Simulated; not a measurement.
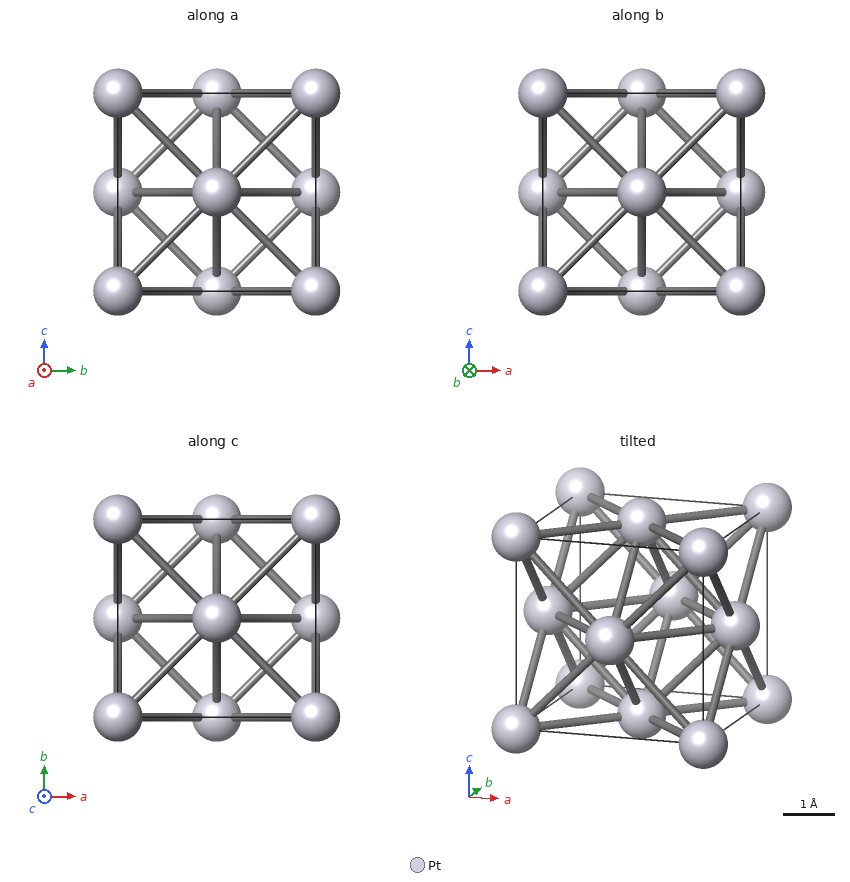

View along the a axis, along the b axis, along the c axis and slightly off an axis, drawn as a ball-and-stick model. The parallelepiped is the conventional unit cell.

Lattice parameters: a = 3.9176 Å, b = 3.9176 Å, c = 3.9176 Å, α = 90.000°, β = 90.000°, γ = 90.000°.

**Express the structure as a CIF with its space group and independent sites.**

```cif
data_structure
_symmetry_space_group_name_H-M 'F m -3 m'
_symmetry_Int_Tables_number 225
_cell_length_a 3.9176
_cell_length_b 3.9176
_cell_length_c 3.9176
_cell_angle_alpha 90.000
_cell_angle_beta 90.000
_cell_angle_gamma 90.000
_cell_volume 60.13
loop_
_atom_site_label
_atom_site_type_symbol
_atom_site_symmetry_multiplicity
_atom_site_Wyckoff_symbol
_atom_site_fract_x
_atom_site_fract_y
_atom_site_fract_z
_atom_site_occupancy
Pt1 Pt 4 a 0.0000 0.0000 0.0000 1
```

Its origin is the standard structure of this element. The cell was then set to another volume. The program was used for an electronic-structure calculation on it.

Cost: the PBEsol single point behind this took 1.4 s (wall time) on 4 threads (processor not recorded). The program was a development build.
